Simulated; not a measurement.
# TaN/SiC/TaN: conductance against the thickness of the layer, part 2 of 6

Wanted: T(E), the conductance and its decay constant for TaN/SiC/TaN. Both electrodes are TaN rock salt(111); the barrier is SiC wurtzite(0001) (whole bilayers). In the first transport cell, after relaxation, the nearest pair of electrode and barrier is Ta–C at 2.16 Å, along the normal, at the lower face and Ta–C at 2.63 Å, along the normal, at the upper one. All share a net of side 3.125 Å, which strains the lower electrode by +0.0 % and the barrier by +1.1 %, against typed lattice constants near PBE's. The first steps treat the bulk electrodes alone.

PBE DFT, plane waves, PAW files (the session's first sound run).

So far: The starting structure; The strained electrode.

### 3. Relaxation

System of this step: TaN/SiC/TaN. The cell holds 16 atoms: 4 N, 4 Ta, 4 C and 4 Si. Cell: a = 3.125 Å, b = 3.125 Å, c = 36.549 Å, α = 90.0°, β = 90.0°, γ = 120.0°. Vacuum lies along c.

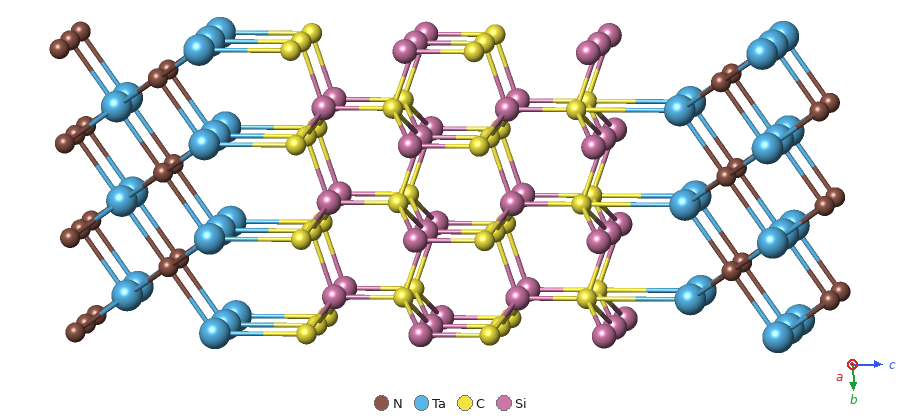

The cell of this step (nitrogen brown, tantalum blue, carbon yellow, silicon pink). Bonds to atoms that aren't drawn are left out. 2×3×1 cells are drawn. Some periodic images of atoms are drawn too.

Tunnelling depends exponentially on distance, so the interfaces are relaxed first. A short slab in vacuum serves: only the barrier and the layers next to it are taken over, and later cells can add or drop layers in the barrier's middle. The dipole correction removes the field that unlike faces would set up across the vacuum.

Input file input.yaml:

```yaml
crystal:
  lattice:
    - [3.125, 0.0, 0.0]
    - [-1.5625, 2.7063293868, 0.0]
    - [0.0, 0.0, 36.54883497]
  atoms:
    - { symbol: "N", position: [0.0, 0.0, 0.2188852259] }
    - { symbol: Ta, position: [0.33333333, 0.66666667, 0.2537991111] }
    - { symbol: "N", position: [0.66666667, 0.33333333, 0.2887129962] }
    - { symbol: Ta, position: [0.0, 0.0, 0.3236268813] }
    - { symbol: C, position: [0.0, 0.0, 0.392302121] }
    - { symbol: Si, position: [0.33333333, 0.66666667, 0.4092292137] }
    - { symbol: C, position: [0.33333333, 0.66666667, 0.4611114411] }
    - { symbol: Si, position: [0.0, 0.0, 0.4780385338] }
    - { symbol: C, position: [0.0, 0.0, 0.5299207612] }
    - { symbol: Si, position: [0.33333333, 0.66666667, 0.546847854] }
    - { symbol: C, position: [0.33333333, 0.66666667, 0.5987300813] }
    - { symbol: Si, position: [0.0, 0.0, 0.6156571741] }
    - { symbol: Ta, position: [0.33333333, 0.66666667, 0.6763731187] }
    - { symbol: "N", position: [0.66666667, 0.33333333, 0.7112870038] }
    - { symbol: Ta, position: [0.0, 0.0, 0.7462008889] }
    - { symbol: "N", position: [0.33333333, 0.66666667, 0.7811147741] }
kpoints:
  mp_grid: { grid: [8, 8, 1] }
scf:
  occupations: { method: fermi_dirac, width: 0.1 }
  max_iter: 150
hamiltonian:
  xc: pbe
efield:
  axis: 3
  dipole_correction: true
relax:
  f_tol: 0.04
  max_steps: 60
output:
  forces: true
```

Command:

```
$ dft run input.yaml --threads 4 --pin off --max-ram 12288MiB --backend cpu --events-out ev --progress --plain --runs-dir out
```

Numbers of over 12 decimals in the logs are rounded to 6 here.

Output:

```text
[...]
Crystal: 16 atoms, lattice volume = 309.104 Å³
Basis set: ecut = 420 eV, 5991 PW (Γ), exchange–correlation on 48×48×500 points (8 copies of the dense FFT grid, shifted against one another)
Bands: 68, of which v1, the nominal top of the filled ones, is band 52 counted from 1 (51 counted from 0)
Symmetry: 6 space group operations
[...]
k-points: 10 of 64 (time reversal used)
[...]
SCF iter   1: F=—  HF=-44815.938257 eV  |F-HF|=—  |Δ(HF+E_count)|=         —  Δρ=9.13e-3  dr2=1.12e1  ethr=1.77e-3  p=0.028 e·Å  D=1.66e-2 V/Å  ΔV_dip=-0.61 eV  dr2_dipole=4.77e0  V_vac-E_F(+/−)=6.62/7.23 eV  ⟨swp⟩=9.0  Hψ=3849  notcnv=0  defer=10
efield: sawtooth ramp at fractional position 0.9500 (placed from the atoms, in the widest stretch of the axis that holds none; the zero of the levels goes with the place), width 0.1000; the density the first Hamiltonian is built on has a dipole p = 0.028 e·Å; the dipole correction subtracts the counter field D = 1.66e-2 V/Å, which shifts the + side's vacuum level by -0.61 eV against the − side's; the planar-averaged density in the ramp window peaks in size at 6.9e-5 e/Å³
[...]
SCF iter   2: F=—  HF=-44815.805155 eV  |F-HF|=—  |Δ(HF+E_count)|=   1.33e-1  Δρ=7.12e-3  dr2=2.14e0  ethr=1.77e-3  p=0.012 e·Å  D=6.88e-3 V/Å  ΔV_dip=-0.25 eV  dr2_dipole=7.16e-1  V_vac-E_F(+/−)=7.51/7.76 eV  ⟨swp⟩=3.2  Hψ=1016  notcnv=0  defer=26
[...]
SCF iter   7: F=-44815.749880 eV  HF=-44815.749901 eV  |F-HF|=2.05e-5  |Δ(HF+E_count)|=   1.03e-6  Δρ=4.39e-5  dr2=1.99e-5  ethr=3.85e-8  p=0.016 e·Å  D=9.30e-3 V/Å  ΔV_dip=-0.34 eV  dr2_dipole=4.48e-6  V_vac-E_F(+/−)=7.29/7.63 eV  ⟨swp⟩=4.2  Hψ=2951  notcnv=0
SCF 1 converged in 7 iterations: F = -44815.749880 eV  dr2 = 1.99e-5
[...]
relax step   1: F+E_penalty+E_count = -44815.74988025 eV  Δ(F+E_penalty+E_count) = +0.000e0 eV  max|allowed force component| = 5.138e0 eV/Å  Δτ_max = 0.0000 Å  (7 SCF iters, dr2 threshold 4.00e-5 eV, accepted)
[...]
SCF iter   1: F=—  HF=-44818.418761 eV  |F-HF|=—  |Δ(HF+E_count)|=         —  Δρ=1.92e-2  dr2=2.67e0  ethr=2.59e-3  p=0.016 e·Å  D=9.30e-3 V/Å  ΔV_dip=-0.34 eV  dr2_dipole=6.19e-2  V_vac-E_F(+/−)=7.13/7.47 eV  ⟨swp⟩=1.6  Hψ=2835  notcnv=0  defer=15
efield: sawtooth ramp at fractional position 0.9500 (handed on by an earlier solve), width 0.1000; the density the first Hamiltonian is built on has a dipole p = 0.016 e·Å; the dipole correction subtracts the counter field D = 9.30e-3 V/Å, which shifts the + side's vacuum level by -0.34 eV against the − side's; the planar-averaged density in the ramp window peaks in size at 8.5e-6 e/Å³
[...]
SCF iter   2: F=—  HF=-44818.411917 eV  |F-HF|=—  |Δ(HF+E_count)|=   6.84e-3  Δρ=2.07e-2  dr2=4.75e0  ethr=2.57e-3  p=-0.010 e·Å  D=-5.87e-3 V/Å  ΔV_dip=0.21 eV  dr2_dipole=2.15e0  V_vac-E_F(+/−)=4.89/4.68 eV  ⟨swp⟩=4.7  Hψ=1531  notcnv=0  defer=15  recentre
[...]
SCF iter   8: F=-44817.972310 eV  HF=-44817.972319 eV  |F-HF|=8.52e-6  |Δ(HF+E_count)|=   9.22e-7  Δρ=1.28e-5  dr2=6.31e-6  ethr=9.62e-8  p=0.012 e·Å  D=6.85e-3 V/Å  ΔV_dip=-0.25 eV  dr2_dipole=3.16e-6  V_vac-E_F(+/−)=5.66/5.91 eV  ⟨swp⟩=3.9  Hψ=2405  notcnv=0
SCF 2 converged in 8 iterations: F = -44817.972310 eV  dr2 = 6.31e-6
[...]
relax step   2: F+E_penalty+E_count = -44817.97231019 eV  Δ(F+E_penalty+E_count) = -2.222e0 eV  max|allowed force component| = 1.365e0 eV/Å  Δτ_max = 0.1945 Å  (8 SCF iters, dr2 threshold 1.00e-4 eV, accepted)
[...]
SCF iter   7: F=-44818.333337 eV  HF=-44818.333345 eV  |F-HF|=8.27e-6  |Δ(HF+E_count)|=   1.81e-5  Δρ=3.49e-5  dr2=1.03e-5  ethr=9.62e-8  p=0.013 e·Å  D=7.49e-3 V/Å  ΔV_dip=-0.27 eV  dr2_dipole=1.46e-7  V_vac-E_F(+/−)=5.29/5.57 eV  ⟨swp⟩=3.0  Hψ=2644  notcnv=0
SCF 3 converged in 7 iterations: F = -44818.333337 eV  dr2 = 1.03e-5
relax step   3: F+E_penalty+E_count = -44818.33333683 eV  Δ(F+E_penalty+E_count) = -3.610e-1 eV  max|allowed force component| = 4.067e-1 eV/Å  Δτ_max = 0.1945 Å  (7 SCF iters, dr2 threshold 1.00e-4 eV, accepted)
[...]
relax step   4: F+E_penalty+E_count = -44818.42054103 eV  Δ(F+E_penalty+E_count) = -8.720e-2 eV  max|allowed force component| = 4.612e-1 eV/Å  Δτ_max = 0.1581 Å  (6 SCF iters, dr2 threshold 1.17e-5 eV, accepted)
[...]
relax step   5: F+E_penalty+E_count = -44818.43981742 eV  Δ(F+E_penalty+E_count) = -1.928e-2 eV  max|allowed force component| = 1.308e-1 eV/Å  Δτ_max = 0.0658 Å  (6 SCF iters, dr2 threshold 1.89e-5 eV, accepted)
[...]
relax step   6: F+E_penalty+E_count = -44818.44188375 eV  Δ(F+E_penalty+E_count) = -2.066e-3 eV  max|allowed force component| = 4.622e-2 eV/Å  Δτ_max = 0.0177 Å  (7 SCF iters, accepted)
SCF iter   1: F=—  HF=-44818.442532 eV  |F-HF|=—  |Δ(HF+E_count)|=         —  Δρ=2.76e-4  dr2=4.30e-3  ethr=4.95e-6  p=0.021 e·Å  D=1.22e-2 V/Å  ΔV_dip=-0.44 eV  dr2_dipole=3.45e-3  V_vac-E_F(+/−)=5.23/5.68 eV  ⟨swp⟩=2.1  Hψ=1158  notcnv=0  defer=17
[...]
SCF iter   6: F=-44818.442097 eV  HF=-44818.442097 eV  |F-HF|=6.90e-9  |Δ(HF+E_count)|=   4.25e-8  Δρ=1.36e-6  dr2=3.07e-8  ethr=9.62e-11  p=0.021 e·Å  D=1.23e-2 V/Å  ΔV_dip=-0.45 eV  dr2_dipole=2.35e-9  V_vac-E_F(+/−)=5.23/5.68 eV  ⟨swp⟩=5.0  Hψ=2303  notcnv=0
SCF 7 converged in 6 iterations: F = -44818.442097 eV  dr2 = 3.07e-8
relax step   7: F+E_penalty+E_count = -44818.44209653 eV  Δ(F+E_penalty+E_count) = -2.128e-4 eV  max|allowed force component| = 9.443e-3 eV/Å  Δτ_max = 0.0030 Å  (6 SCF iters, accepted)
SCF converged after 6 iterations
Free energy (F): -44818.442097 eV
[...]
Internal energy: -44818.285837 eV  (E = F + TS)
E sigma→0 (E₀):  -44818.363967 eV
Entropy (-TS):   -0.156259 eV (-9.766 meV/atom)
Fermi energy:    6.260921 eV
Dipole field:    D = 0.012310 V/Å  (p = 0.021027 e·Å, saw-weighted, corrected)
Work function:   Φ+ = 5.2333 eV   Φ− = 5.6832 eV
Levels:          The Fermi level and band energies are counted from a zero that moves with the ramp; work functions are not
[...]
--- Forces (eV/Å), atoms counted from 1 ---
  atom   1  N      0.00000000    -0.00000000    -0.00062208
  atom   2  Ta     0.00000000    -0.00000000    -0.00471262
  atom   3  N     -0.00000000     0.00000000     0.00586061
  atom   4  Ta     0.00000000    -0.00000000     0.00176473
  atom   5  C     -0.00000000     0.00000000    -0.00507366
  atom   6  Si     0.00000000    -0.00000000     0.00466110
  atom   7  C      0.00000000    -0.00000000    -0.00141097
  atom   8  Si    -0.00000000     0.00000000     0.00241235
  atom   9  C     -0.00000000     0.00000000    -0.00541633
  atom  10  Si     0.00000000    -0.00000000     0.00901997
  atom  11  C      0.00000000    -0.00000000    -0.00944313
  atom  12  Si    -0.00000000     0.00000000     0.00698184
  atom  13  Ta    -0.00000000     0.00000000    -0.00283142
  atom  14  N      0.00000000    -0.00000000    -0.00350878
  atom  15  Ta    -0.00000000     0.00000000     0.00282831
  atom  16  N     -0.00000000     0.00000000    -0.00051340
  max |Σ_I F_I| component: 3.47e-6 eV/Å
--- Relaxed structure (7 steps of the walk, 7 accepted, 0 SCFs on fresh bases) ---
  F+E_penalty+E_count = -44818.44209653 eV   max|allowed force component| = 9.443e-3 eV/Å
  atoms:
    - { symbol: N, position: [1.3890266528455245e-17, -1.08420219316437e-17, 0.234946] }
    - { symbol: Ta, position: [0.333333, 0.666667, 0.259902] }
    - { symbol: N, position: [0.666667, 0.333333, 0.296413] }
    - { symbol: Ta, position: [1.0880334134786344e-17, -1.0842021931649808e-17, 0.332733] }
    - { symbol: C, position: [6.7493782920301515e-18, -1.0842021931650267e-17, 0.391864] }
    - { symbol: Si, position: [0.333333, 0.666667, 0.406451] }
    - { symbol: C, position: [0.333333, 0.666667, 0.460381] }
    - { symbol: Si, position: [5.99627869730105e-18, -1.0842021931650262e-17, 0.475861] }
    - { symbol: C, position: [6.747347310212055e-18, -1.0842021931650271e-17, 0.529478] }
    - { symbol: Si, position: [0.333333, 0.666667, 0.544956] }
    - { symbol: C, position: [0.333333, 0.666667, 0.598460] }
    - { symbol: Si, position: [6.479690661488055e-18, -1.0842021931650315e-17, 0.614596] }
    - { symbol: Ta, position: [0.333333, 0.666667, 0.670543] }
    - { symbol: N, position: [0.666667, 0.333333, 0.705264] }
    - { symbol: Ta, position: [5.4252188148058285e-18, -1.084202193165302e-17, 0.742704] }
    - { symbol: N, position: [0.333333, 0.666667, 0.767284] }
```

Run time: 33 s. Hardware: 4 threads of Arm Neoverse V1, shared host; peak memory 0.82 GiB.

Step by step:

```tsv
step	energy less that of the first step (eV)	largest force component (eV/Å)
1	0.0000	5.1384
2	-2.2224	1.3654
3	-2.5835	0.4067
4	-2.6707	0.4612
5	-2.6899	0.1308
6	-2.6920	0.0462
7	-2.6922	0.0094
```

The run keeps the 6 symmetry operations that it works with, so distortions that break them were not tested.

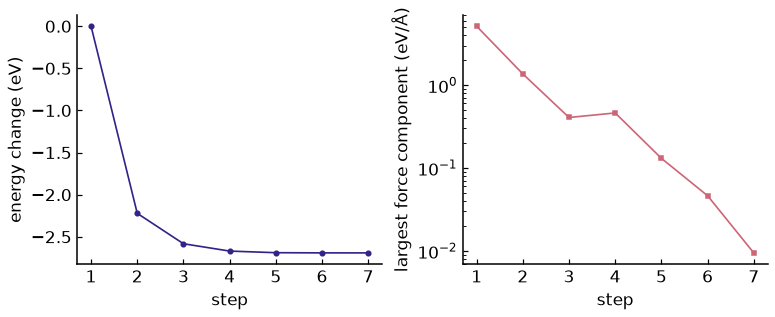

Energy and largest force along the relaxation.

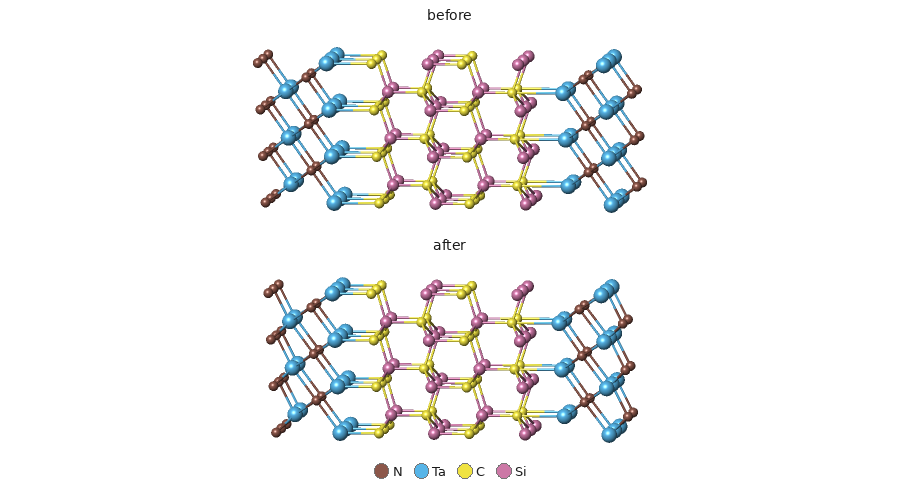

Before and after, at one scale. Bonds to atoms that aren't drawn are left out.

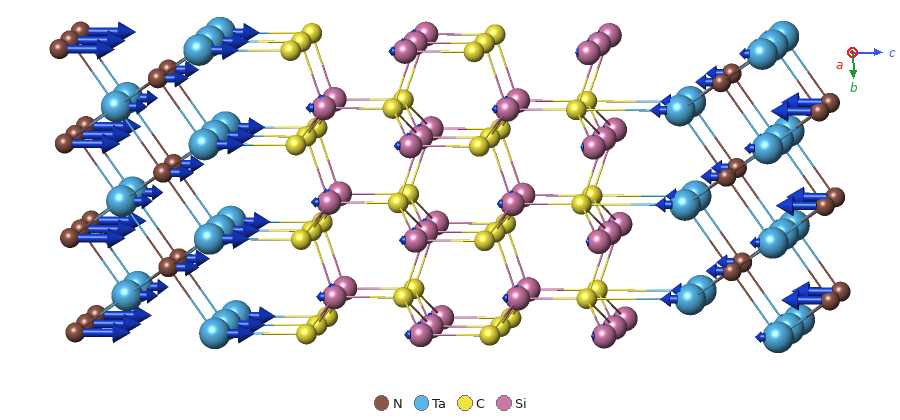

Displacements in the relaxation, exaggerated; the longest in the cell stands for 0.59 Å. Bonds to atoms that aren't drawn are left out. 2×3×1 cells are drawn. Some periodic images of atoms are drawn too.

The atoms that moved most (Å):

```tsv
atom	dx	dy	dz	length
N1	0.000	0.000	0.587	0.587
N16	0.000	0.000	-0.506	0.506
Ta4	0.000	0.000	0.333	0.333
N3	0.000	0.000	0.281	0.281
Ta2	0.000	0.000	0.223	0.223
N14	0.000	0.000	-0.220	0.220
Ta13	0.000	0.000	-0.213	0.213
Ta15	0.000	0.000	-0.128	0.128
```

Numbers from this step:

```
free energy               : -44818.4421 eV
Fermi energy              : 6.261 eV
work function, upper face : 5.233 eV
work function, lower face : 5.683 eV
dipole moment             : 0.02103 e·Å
dipole field              : 0.01231 V/Å
```

The largest force component on a free atom ends at 0.0094 eV/Å. The work functions of the outer faces are 5.68 and 5.23 eV.

(Continued in part 3 of 6.)

[Logs are printed without paths, hosts, clocks, repeated set-up lines and the standing remarks that a program may print on its own settings, such as how far it seeks lower states.]

[Hosts, paths, dates, database ids (printed as entryN), source tags and the programs' standing remarks are cut or masked in the printed files.]
